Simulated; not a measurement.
## La on Os(0001): change of the work function

How does one ordered layer of La (fcc site) change the work function of Os(0001), and what dipole does each adsorbate carry?

Main program and level: unnamed code; plane-wave DFT, LDA, built-in PAW.

### Step 1. The structure

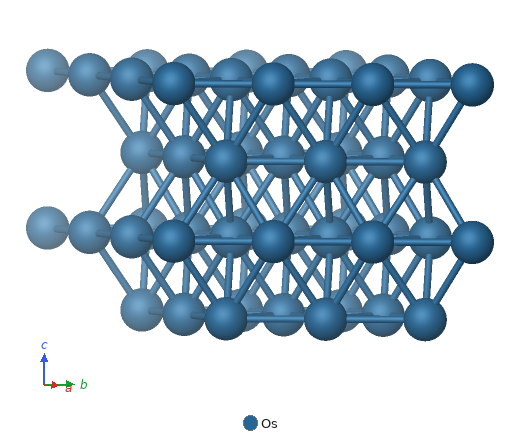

The cell as given, from the side, with the c axis up (osmium blue). 3×3×1 cells are drawn. Some periodic images of atoms are drawn too.

The cell holds 4 atoms: 4 Os. Cell: a = 2.740 Å, b = 2.740 Å, c = 24.490 Å, α = 90.0°, β = 90.0°, γ = 60.0°. Vacuum lies along c.

### Step 2. The clean slab

The bare slab comes first, as the zero from which every change is counted. The two lowest layers are held at bulk places and the upper ones relax. The dipole correction removes the false field that a one-sided slab makes across the periodic vacuum, so each face gets a flat vacuum level of its own.

input.yaml reads:

```yaml
crystal:
  lattice:
    - [2.74, 0.0, 0.0]
    - [1.37, 2.3729096064, 0.0]
    - [0.0, 0.0, 24.48969]
  atoms:
    - { symbol: Os, position: [0.6666666667, 0.6666666667, 0.3675015894] }
    - { symbol: Os, position: [0.0, 0.0, 0.4558338631] }
    - { symbol: Os, position: [0.6666666667, 0.6666666667, 0.5441661369] }
    - { symbol: Os, position: [0.0, 0.0, 0.6324984106] }
kpoints:
  mp_grid: { grid: [13, 13, 1] }
hamiltonian:
  xc: lda
scf:
  occupations: { method: fermi_dirac, width: 0.1 }
  convergence: { dr2_threshold: 1.0e-08 }
efield:
  axis: 3
  dipole_correction: true
  ramp_position: 0.97
  ramp_width: 0.06
relax:
  f_tol: 0.02
  max_steps: 60
  constraints: [{ sites: [0, 1] }]
output:
  write_potential: true
  write_density: true
  volumetric_format: npy
```

The run is started by

```sh
$ dft run input.yaml --threads 4 --pin off --max-ram 6144MiB --backend cpu --events-out ev --progress --plain --runs-dir out
```

Numbers of over 12 decimals in the logs are rounded to 6 here.

The program printed:

```text
Engine: dft, aarch64-unknown-linux-gnu
Pseudopotentials: kind: paw
Pseudopotential: Os, paw, valence charge 16, recommended cutoff 420 eV (normal), Os.paw
Functional definition: SPW92
  exchange = slater_x
  correlation = pw_c
Crystal: 4 atoms, lattice volume = 159.226 Å³
Basis set: ecut = 420 eV, 3123 PW (Γ)
Bands: 39, of which v1, the nominal top of the filled ones, is band 32 counted from 1 (31 counted from 0)
Symmetry: 6 space group operations
k-points: 21 of 169 (time reversal used)
Non-local potential: Os, projectors of the file, l = 0: 3, l = 1: 2, l = 2: 2, l = 3: 1
PAW form: soft (Blöchl's): semilocal exchange-correlation on the pseudo side does not see the compensation charge
PAW frozen core: Os, regenerated for the run's functional, and the local potential with it (the file was generated under x = pbe(κ = 0.804, μ = 0.219515), c = pbe(β = 0.066725))
PAW one-centre angular grid: Os, 590 points (default); XC on 64 Gauss nodes
Initial density: superposition of atomic densities (neutral atoms: chi_scale 0, normalization atom), corrected by the library's trained network
Initial wavefunctions: pseudopotential atomic-orbital guess
Functional: x = slater, c = lda
SCF iter   1: F=—  HF=-44470.939265 eV  |F-HF|=—  |Δ(HF+E_count)|=         —  Δρ=6.93e-3  dr2=2.66e-1  ethr=1.77e-3  p=0.000 e·Å  D=1.89e-14 V/Å  ΔV_dip=-0.00 eV  dr2_dipole=1.27e-7  V_vac-E_F(+/−)=5.72/5.72 eV  ⟨swp⟩=8.3  Hψ=4037  notcnv=0
efield: sawtooth ramp at fractional position 0.9700 (set: `efield.ramp_position`, or a place that a band, a saddle search or an elastic batch's reference lends), width 0.0600; the density the first Hamiltonian is built on has a dipole p = 0.000 e·Å; the dipole correction subtracts the counter field D = 1.89e-14 V/Å, which shifts the + side's vacuum level by -0.00 eV against the − side's; the planar-averaged density in the ramp window peaks in size at 4.3e-5 e/Å³
preconditioner: auto → LDOS  [metal: Δε(μ)=0.073 eV  Ē_g=5.617 eV  σ=0.100 eV  W_gap=0.18  n_scr=18 (ndim 8)  ℏωp=16.6 eV  f_vac=0.579  D(μ)=3.52/eV (n_scr^D=14)  β→1.0]
SCF iter   2: F=—  HF=-44470.937792 eV  |F-HF|=—  |Δ(HF+E_count)|=   1.47e-3  Δρ=2.66e-3  dr2=3.61e-2  ethr=4.16e-4  p=-0.000 e·Å  D=-4.22e-5 V/Å  ΔV_dip=0.00 eV  dr2_dipole=4.34e-7  V_vac-E_F(+/−)=5.70/5.70 eV  ⟨swp⟩=2.4  Hψ=1389  notcnv=0
SCF iter   3: F=—  HF=-44470.932993 eV  |F-HF|=—  |Δ(HF+E_count)|=   4.80e-3  Δρ=1.33e-3  dr2=1.08e-2  ethr=5.64e-5  p=0.000 e·Å  D=2.66e-5 V/Å  ΔV_dip=-0.00 eV  dr2_dipole=7.66e-8  V_vac-E_F(+/−)=5.76/5.76 eV  ⟨swp⟩=2.6  Hψ=1562  notcnv=0
SCF iter   4: F=—  HF=-44470.930681 eV  |F-HF|=—  |Δ(HF+E_count)|=   2.31e-3  Δρ=2.60e-4  dr2=2.86e-4  ethr=1.69e-5  p=-0.000 e·Å  D=-1.11e-5 V/Å  ΔV_dip=0.00 eV  dr2_dipole=6.19e-9  V_vac-E_F(+/−)=5.74/5.74 eV  ⟨swp⟩=2.2  Hψ=1210  notcnv=0
SCF iter   5: F=—  HF=-44470.930641 eV  |F-HF|=—  |Δ(HF+E_count)|=   4.02e-5  Δρ=6.80e-5  dr2=8.95e-6  ethr=4.48e-7  p=-0.000 e·Å  D=-1.42e-6 V/Å  ΔV_dip=0.00 eV  dr2_dipole=5.32e-11  V_vac-E_F(+/−)=5.74/5.74 eV  ⟨swp⟩=3.0  Hψ=1622  notcnv=0
SCF iter   6: F=—  HF=-44470.930662 eV  |F-HF|=—  |Δ(HF+E_count)|=   2.14e-5  Δρ=1.72e-5  dr2=1.58e-6  ethr=1.40e-8  p=-0.000 e·Å  D=-3.80e-6 V/Å  ΔV_dip=0.00 eV  dr2_dipole=1.07e-10  V_vac-E_F(+/−)=5.74/5.74 eV  ⟨swp⟩=2.9  Hψ=1322  notcnv=0
SCF iter   7: F=—  HF=-44470.930662 eV  |F-HF|=—  |Δ(HF+E_count)|=   5.76e-9  Δρ=5.16e-6  dr2=4.03e-8  ethr=2.48e-9  p=0.000 e·Å  D=3.92e-7 V/Å  ΔV_dip=-0.00 eV  dr2_dipole=1.42e-11  V_vac-E_F(+/−)=5.73/5.73 eV  ⟨swp⟩=2.5  Hψ=1222  notcnv=0
SCF iter   8: F=-44470.930662 eV  HF=-44470.930662 eV  |F-HF|=1.18e-9  |Δ(HF+E_count)|=   6.10e-8  Δρ=1.45e-6  dr2=8.39e-9  ethr=1.56e-11  p=-0.000 e·Å  D=-1.45e-6 V/Å  ΔV_dip=0.00 eV  dr2_dipole=2.35e-11  V_vac-E_F(+/−)=5.73/5.73 eV  ⟨swp⟩=11.6  Hψ=6438  notcnv=0
SCF 1 converged in 8 iterations: F = -44470.930662 eV  dr2 = 8.39e-9
  greatest PAW one-centre occupation: 1.000 electrons in one spin orbital (limit 2), on the Os atom at site 2 (counted from 0), in its partial waves of l = 0
relax step   1: F+E_penalty+E_count = -44470.93066227 eV  Δ(F+E_penalty+E_count) = +0.000e0 eV  max|allowed force component| = 1.321e0 eV/Å  Δτ_max = 0.0000 Å  (8 SCF iters, accepted)
Initial density: handed on by an earlier stage of this run
Initial wavefunctions: those handed on with the density
iter 1 solved again at ethr=1.53e-3 eV; its pass at ethr=3.10e-3 eV (dr2=9.80e-1 eV) is discarded
SCF iter   1: F=—  HF=-44471.031850 eV  |F-HF|=—  |Δ(HF+E_count)|=         —  Δρ=9.90e-3  dr2=9.16e-1  ethr=1.53e-3  p=-0.000 e·Å  D=-3.45e-6 V/Å  ΔV_dip=0.00 eV  dr2_dipole=2.79e-1  V_vac-E_F(+/−)=5.71/5.71 eV  ⟨swp⟩=1.7  Hψ=3297  notcnv=0
efield: sawtooth ramp at fractional position 0.9700 (set: `efield.ramp_position`, or a place that a band, a saddle search or an elastic batch's reference lends), width 0.0600; the density the first Hamiltonian is built on has a dipole p = -0.000 e·Å; the dipole correction subtracts the counter field D = -3.45e-6 V/Å, which shifts the + side's vacuum level by +0.00 eV against the − side's; the planar-averaged density in the ramp window peaks in size at 8.8e-6 e/Å³
preconditioner: auto → LDOS  [metal: Δε(μ)=0.053 eV  Ē_g=5.820 eV  σ=0.100 eV  W_gap=0.13  n_scr=18 (ndim 8)  ℏωp=16.6 eV  f_vac=0.587  D(μ)=3.45/eV (n_scr^D=14)  β→1.0]
SCF iter   2: F=—  HF=-44471.027647 eV  |F-HF|=—  |Δ(HF+E_count)|=   4.20e-3  Δρ=6.24e-3  dr2=2.30e-1  ethr=1.43e-3  p=0.006 e·Å  D=7.02e-3 V/Å  ΔV_dip=-0.17 eV  dr2_dipole=2.08e-3  V_vac-E_F(+/−)=5.54/5.71 eV  ⟨swp⟩=2.6  Hψ=1324  notcnv=0
SCF iter   3: F=—  HF=-44470.980796 eV  |F-HF|=—  |Δ(HF+E_count)|=   4.69e-2  Δρ=1.01e-3  dr2=6.04e-3  ethr=3.59e-4  p=0.004 e·Å  D=4.46e-3 V/Å  ΔV_dip=-0.11 eV  dr2_dipole=1.33e-3  V_vac-E_F(+/−)=5.61/5.72 eV  ⟨swp⟩=2.9  Hψ=1668  notcnv=0
SCF iter   4: F=—  HF=-44470.980079 eV  |F-HF|=—  |Δ(HF+E_count)|=   7.17e-4  Δρ=3.82e-4  dr2=4.54e-4  ethr=9.44e-6  p=0.004 e·Å  D=4.59e-3 V/Å  ΔV_dip=-0.11 eV  dr2_dipole=1.07e-5  V_vac-E_F(+/−)=5.60/5.72 eV  ⟨swp⟩=2.6  Hψ=1566  notcnv=0
SCF iter   5: F=—  HF=-44470.980053 eV  |F-HF|=—  |Δ(HF+E_count)|=   2.60e-5  Δρ=1.72e-4  dr2=4.94e-5  ethr=7.10e-7  p=0.004 e·Å  D=4.63e-3 V/Å  ΔV_dip=-0.11 eV  dr2_dipole=3.80e-6  V_vac-E_F(+/−)=5.60/5.72 eV  ⟨swp⟩=2.8  Hψ=1442  notcnv=0
SCF iter   6: F=—  HF=-44470.980070 eV  |F-HF|=—  |Δ(HF+E_count)|=   1.70e-5  Δρ=7.39e-5  dr2=1.34e-5  ethr=7.72e-8  p=0.004 e·Å  D=4.42e-3 V/Å  ΔV_dip=-0.11 eV  dr2_dipole=2.86e-8  V_vac-E_F(+/−)=5.60/5.71 eV  ⟨swp⟩=2.4  Hψ=1343  notcnv=0
[...]
SCF iter   2: F=—  HF=-44471.022017 eV  |F-HF|=—  |Δ(HF+E_count)|=   7.25e-4  Δρ=2.29e-3  dr2=3.19e-2  ethr=1.02e-4  p=0.001 e·Å  D=1.39e-3 V/Å  ΔV_dip=-0.03 eV  dr2_dipole=2.60e-4  V_vac-E_F(+/−)=5.70/5.74 eV  ⟨swp⟩=3.2  Hψ=1696  notcnv=0
SCF iter   3: F=—  HF=-44471.015537 eV  |F-HF|=—  |Δ(HF+E_count)|=   6.48e-3  Δρ=3.97e-4  dr2=1.83e-3  ethr=4.98e-5  p=0.002 e·Å  D=2.32e-3 V/Å  ΔV_dip=-0.06 eV  dr2_dipole=4.48e-4  V_vac-E_F(+/−)=5.67/5.73 eV  ⟨swp⟩=2.3  Hψ=1169  notcnv=0
SCF iter   4: F=—  HF=-44471.015384 eV  |F-HF|=—  |Δ(HF+E_count)|=   1.53e-4  Δρ=1.70e-4  dr2=1.35e-4  ethr=2.86e-6  p=0.002 e·Å  D=2.33e-3 V/Å  ΔV_dip=-0.06 eV  dr2_dipole=1.44e-6  V_vac-E_F(+/−)=5.67/5.73 eV  ⟨swp⟩=2.2  Hψ=1223  notcnv=0
SCF iter   5: F=—  HF=-44471.015359 eV  |F-HF|=—  |Δ(HF+E_count)|=   2.43e-5  Δρ=5.30e-5  dr2=5.07e-6  ethr=2.11e-7  p=0.002 e·Å  D=2.32e-3 V/Å  ΔV_dip=-0.06 eV  dr2_dipole=1.49e-9  V_vac-E_F(+/−)=5.67/5.73 eV  ⟨swp⟩=2.7  Hψ=1442  notcnv=0
SCF iter   6: F=—  HF=-44471.015384 eV  |F-HF|=—  |Δ(HF+E_count)|=   2.44e-5  Δρ=1.89e-5  dr2=8.69e-7  ethr=7.91e-9  p=0.002 e·Å  D=2.38e-3 V/Å  ΔV_dip=-0.06 eV  dr2_dipole=1.44e-8  V_vac-E_F(+/−)=5.67/5.73 eV  ⟨swp⟩=2.9  Hψ=1558  notcnv=0
SCF iter   7: F=—  HF=-44471.015384 eV  |F-HF|=—  |Δ(HF+E_count)|=   4.67e-7  Δρ=5.21e-6  dr2=1.01e-7  ethr=1.36e-9  p=0.002 e·Å  D=2.39e-3 V/Å  ΔV_dip=-0.06 eV  dr2_dipole=7.89e-9  V_vac-E_F(+/−)=5.67/5.73 eV  ⟨swp⟩=2.1  Hψ=1134  notcnv=0
SCF iter   8: F=-44471.015384 eV  HF=-44471.015384 eV  |F-HF|=4.44e-10  |Δ(HF+E_count)|=   4.90e-8  Δρ=9.85e-7  dr2=2.62e-9  ethr=1.56e-11  p=0.002 e·Å  D=2.39e-3 V/Å  ΔV_dip=-0.06 eV  dr2_dipole=1.68e-10  V_vac-E_F(+/−)=5.67/5.73 eV  ⟨swp⟩=9.3  Hψ=6545  notcnv=0
SCF 3 converged in 8 iterations: F = -44471.015384 eV  dr2 = 2.62e-9
relax step   3: F+E_penalty+E_count = -44471.01538423 eV  Δ(F+E_penalty+E_count) = -3.530e-2 eV  max|allowed force component| = 7.069e-2 eV/Å  Δτ_max = 0.0510 Å  (8 SCF iters, accepted)
SCF iter   1: F=—  HF=-44471.015602 eV  |F-HF|=—  |Δ(HF+E_count)|=         —  Δρ=3.70e-4  dr2=1.25e-3  ethr=1.74e-5  p=0.002 e·Å  D=2.39e-3 V/Å  ΔV_dip=-0.06 eV  dr2_dipole=3.58e-4  V_vac-E_F(+/−)=5.67/5.73 eV  ⟨swp⟩=2.3  Hψ=1541  notcnv=0
efield: sawtooth ramp at fractional position 0.9700 (set: `efield.ramp_position`, or a place that a band, a saddle search or an elastic batch's reference lends), width 0.0600; the density the first Hamiltonian is built on has a dipole p = 0.002 e·Å; the dipole correction subtracts the counter field D = 2.39e-3 V/Å, which shifts the + side's vacuum level by -0.06 eV against the − side's; the planar-averaged density in the ramp window peaks in size at 1.2e-5 e/Å³
preconditioner: auto → LDOS  [metal: Δε(μ)=0.024 eV  Ē_g=5.739 eV  σ=0.100 eV  W_gap=0.06  n_scr=18 (ndim 8)  ℏωp=16.6 eV  f_vac=0.584  D(μ)=3.45/eV (n_scr^D=14)  β→1.0]
SCF iter   2: F=—  HF=-44471.015576 eV  |F-HF|=—  |Δ(HF+E_count)|=   2.64e-5  Δρ=2.16e-4  dr2=2.77e-4  ethr=1.96e-6  p=0.002 e·Å  D=2.11e-3 V/Å  ΔV_dip=-0.05 eV  dr2_dipole=1.78e-6  V_vac-E_F(+/−)=5.68/5.73 eV  ⟨swp⟩=2.0  Hψ=1332  notcnv=0
SCF iter   3: F=—  HF=-44471.015531 eV  |F-HF|=—  |Δ(HF+E_count)|=   4.47e-5  Δρ=5.07e-5  dr2=1.35e-5  ethr=4.32e-7  p=0.002 e·Å  D=2.23e-3 V/Å  ΔV_dip=-0.05 eV  dr2_dipole=1.97e-6  V_vac-E_F(+/−)=5.67/5.73 eV  ⟨swp⟩=3.1  Hψ=1495  notcnv=0
SCF iter   4: F=—  HF=-44471.015528 eV  |F-HF|=—  |Δ(HF+E_count)|=   3.07e-6  Δρ=1.31e-5  dr2=4.21e-7  ethr=2.11e-8  p=0.002 e·Å  D=2.22e-3 V/Å  ΔV_dip=-0.05 eV  dr2_dipole=1.12e-8  V_vac-E_F(+/−)=5.67/5.73 eV  ⟨swp⟩=2.7  Hψ=1429  notcnv=0
SCF iter   5: F=—  HF=-44471.015532 eV  |F-HF|=—  |Δ(HF+E_count)|=   3.45e-6  Δρ=5.45e-6  dr2=6.82e-8  ethr=6.59e-10  p=0.002 e·Å  D=2.22e-3 V/Å  ΔV_dip=-0.05 eV  dr2_dipole=2.42e-10  V_vac-E_F(+/−)=5.67/5.73 eV  ⟨swp⟩=3.0  Hψ=1587  notcnv=0
SCF iter   6: F=—  HF=-44471.015532 eV  |F-HF|=—  |Δ(HF+E_count)|=   7.15e-8  Δρ=2.65e-6  dr2=1.30e-8  ethr=1.07e-10  p=0.002 e·Å  D=2.23e-3 V/Å  ΔV_dip=-0.05 eV  dr2_dipole=6.51e-10  V_vac-E_F(+/−)=5.67/5.73 eV  ⟨swp⟩=2.4  Hψ=1255  notcnv=0
SCF iter   7: F=-44471.015532 eV  HF=-44471.015532 eV  |F-HF|=2.29e-9  |Δ(HF+E_count)|=   2.38e-8  Δρ=9.06e-7  dr2=1.37e-9  ethr=1.56e-11  p=0.002 e·Å  D=2.24e-3 V/Å  ΔV_dip=-0.05 eV  dr2_dipole=1.73e-11  V_vac-E_F(+/−)=5.67/5.73 eV  ⟨swp⟩=10.3  Hψ=5742  notcnv=0
SCF 4 converged in 7 iterations: F = -44471.015532 eV  dr2 = 1.37e-9
relax step   4: F+E_penalty+E_count = -44471.01553170 eV  Δ(F+E_penalty+E_count) = -1.475e-4 eV  max|allowed force component| = 1.544e-2 eV/Å  Δτ_max = 0.0067 Å  (7 SCF iters, accepted)
NSCF: frozen V_eff on 21 k-points
the band table was solved once a step of the walk had ended and its energy, with any forces and stress, was formed, with the checks that follow a solve (3673 applications of the Hamiltonian). They found nothing against the state; the energy, forces and stress were not computed again (output.eigenvalues in the input reference)
WARN: The output density's exchange-correlation potential varies sharply where the density is thin. Do not read a vacuum level from v_tot or v_xc, or from such a field of the output density. On a cell that repeats whose density bears no net charge and no dipole along the vacuum's axis use v_es (v_loc + v_h of the components); under efield.dipole_correction with no amplitude use v_es + v_field, which holds any externa [...]
SCF converged after 7 iterations
Free energy (F): -44471.015532 eV
Harris-Foulkes:  -44471.015532 eV  (|F-HF|=2.29e-9)
Internal energy: -44470.898762 eV  (E = F + TS)
E sigma→0 (E₀):  -44470.957147 eV
Entropy (-TS):   -0.116769 eV (-29.192 meV/atom)
Fermi energy:    5.354416 eV
Dipole field:    D = 0.002243 V/Å  (p = 0.001974 e·Å, saw-weighted, corrected)
Work function:   Φ+ = 5.6723 eV   Φ− = 5.7273 eV
Levels:          The Fermi level and band energies are counted from a zero that moves with the ramp; work functions are not
--- Per-component energies (eV) ---
  E_band       = -1566.825435
  E_kinetic    = 2244.718776
  E_local      = -104598.541615  (includes V_loc(G=0)·N_el)
  E_nonlocal   = 20.169959
  E_hartree    = 51379.852774
  E_xc         = -1056.802179
  E_vxc        = -1130.988268  (∫ρ·V_xc dr)
  E_paw        = -34989.794340  (= ΣΔE_a)
  E_vpaw       = -861.897310  (= ΣTr[D̂ρ^β])
  E_aug_tail   = -0.000347  (compensation charges beyond the density's cutoff)
  E_efield     = 0.000002  (sawtooth field / dipole correction)
  E_vefield    = 0.006174  (∫n·V_field dr)
  E_ewald      = 42528.047272
  E_core_change = 1.450936  (= ΣΔE_core)
  E_smearing   = -0.116769  (= −TS)
  E_closure    = 0.000000  (closes the sum)
  Σ components = -44471.015532   (vs F -44471.015532, Δ=0.00e0)
--- Forces (eV/Å), atoms counted from 1 ---
  atom   1  Os     0.00000000    -0.00000000     1.22769381
  atom   2  Os    -0.00000000     0.00000000    -1.20829200
  atom   3  Os     0.00000000    -0.00000000    -0.00400204
  atom   4  Os     0.00000000     0.00000000    -0.01544187
  max |Σ_I F_I| component: 4.21e-5 eV/Å
--- Band table (eV; the first three rows and the last of 21) ---
  k-point 0: bands = [... 28 lower, 2.9286, 3.1527, 3.1527, 4.4616, 4.4616, 4.7993, 5.8099, 5.8099, ... 3 higher]
  k-point 1: bands = [... 28 lower, 3.0823, 3.1591, 3.3163, 4.2371, 4.4112, 4.6770, 5.1094, 5.7439, ... 3 higher]
  k-point 2: bands = [... 28 lower, 3.1999, 3.4382, 3.7033, 3.7920, 4.2446, 4.5214, 4.9581, 5.6254, ... 3 higher]
  k-point 20: bands = [... 28 lower, 3.1425, 3.9355, 4.7416, 6.2044, 6.3241, 6.6790, 6.9946, 7.3120, ... 3 higher]
--- Relaxed structure (4 steps of the walk, 4 accepted, 0 SCFs on fresh bases) ---
  F+E_penalty+E_count = -44471.01553170 eV   max|allowed force component| = 1.544e-2 eV/Å
  atoms:
    - { symbol: Os, position: [0.666667, 0.666667, 0.3675015894] }
    - { symbol: Os, position: [0.0, 0.0, 0.4558338631] }
    - { symbol: Os, position: [0.666667, 0.666667, 0.542746] }
    - { symbol: Os, position: [-3.704477044660193e-18, 0, 0.626899] }
```

The job ended after 10 s (4 threads of Arm Neoverse V2, shared host; peak memory 0.52 GiB).

The steps of the relaxation:

```tsv
step	energy less that of the first step (eV)	largest force component (eV/Å)
1	0.0000	1.3209
2	-0.0494	1.1101
3	-0.0847	0.0707
4	-0.0849	0.0154
```

The run keeps the 6 symmetry operations that it works with, so distortions that break them were not tested.

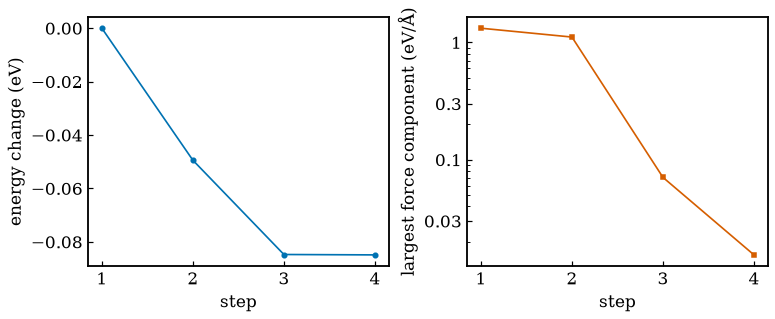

Energy and largest force along the relaxation.

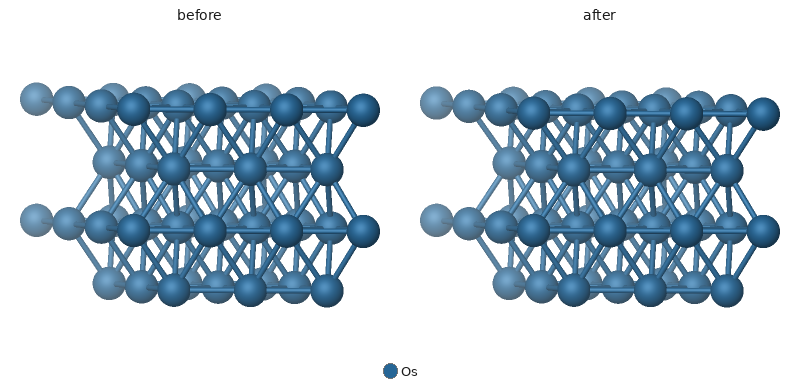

The structure before and after the relaxation, drawn at the same scale.

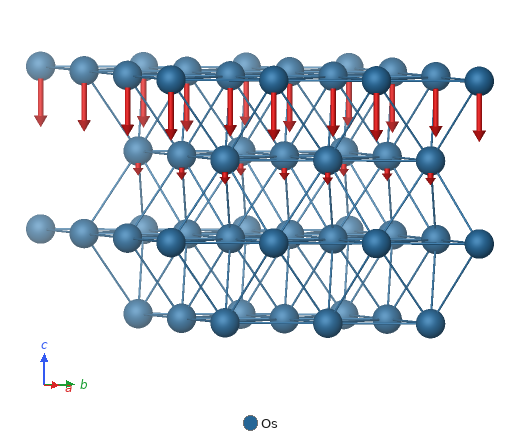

Displacements in the relaxation, exaggerated; the longest in the cell stands for 0.14 Å. 3×3×1 cells are drawn. Some periodic images of atoms are drawn too.

The atoms that moved most (Å):

```tsv
atom	dx	dy	dz	length
Os4	0.000	0.000	-0.137	0.137
Os3	0.000	0.000	-0.035	0.035
```

Final coordinates:

```cif
data_structure
_symmetry_space_group_name_H-M 'P 1'
_symmetry_Int_Tables_number 1
_cell_length_a 2.7400
_cell_length_b 2.7400
_cell_length_c 24.4897
_cell_angle_alpha 90.000
_cell_angle_beta 90.000
_cell_angle_gamma 60.000
_cell_volume 159.23
loop_
_atom_site_label
_atom_site_type_symbol
_atom_site_fract_x
_atom_site_fract_y
_atom_site_fract_z
_atom_site_occupancy
Os1 Os 0.66667 0.66667 0.36750 1
Os2 Os 0.00000 0.00000 0.45583 1
Os3 Os 0.66667 0.66667 0.54275 1
Os4 Os 0.00000 0.00000 0.62690 1
```

Numbers from this step:

```yaml
energy_at_zero_smearing: -44470.9571 eV
work_function_upper_face: 5.672 eV
work_function_lower_face: 5.727 eV
dipole_along_the_normal: 0.001974 e·Å
step_between_the_vacuum_levels: -0.05494 eV
```

Running mean over 2.16323 Å of the planar mean; the ramp of the sawtooth is left out. The electron's electrostatic potential energy less the Fermi level by z:

```tsv
z (Å)	electron's electrostatic potential energy less the Fermi level (eV)
3	5.73
4	5.73
5	5.72
6	5.63
7	4.39
8	-4.77
9	-12.0
10	-12.5
11	-12.8
12	-13.2
13	-13.1
14	-13.8
15	-13.0
16	-8.78
17	2.32
18	5.42
19	5.65
20	5.67
21	5.67
```

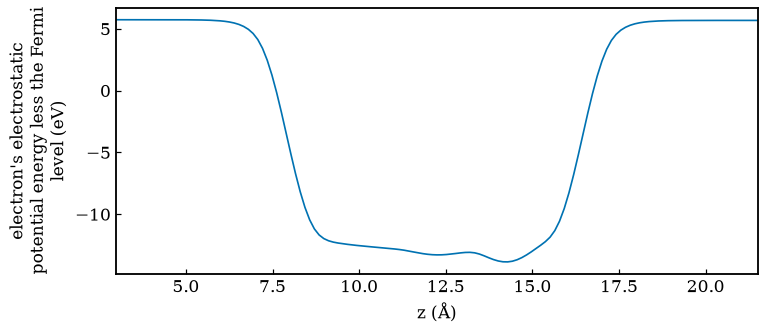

Electron's electrostatic potential energy less the Fermi level, plotted against z.

The relaxation took 4 steps and lowered the energy by 0.085 eV; the largest force on the free atoms ends at 0.015 eV/Å.

The work function of the upper face is 5.67 eV.

(Part 1 of 4 ends here.)

[Logs are printed without paths, hosts, clocks, repeated set-up lines and the standing remarks that a program may print on its own settings, such as how far it seeks lower states.]

[Hosts, paths, dates, database ids (printed as entryN), source tags and the programs' standing remarks are cut or masked in the printed files.]

[Maps of the electrostatic potential energy from the program leave out the sawtooth potential of an applied field or a dipole correction, so their vacuum need not be flat; planar profiles and work functions include it.]
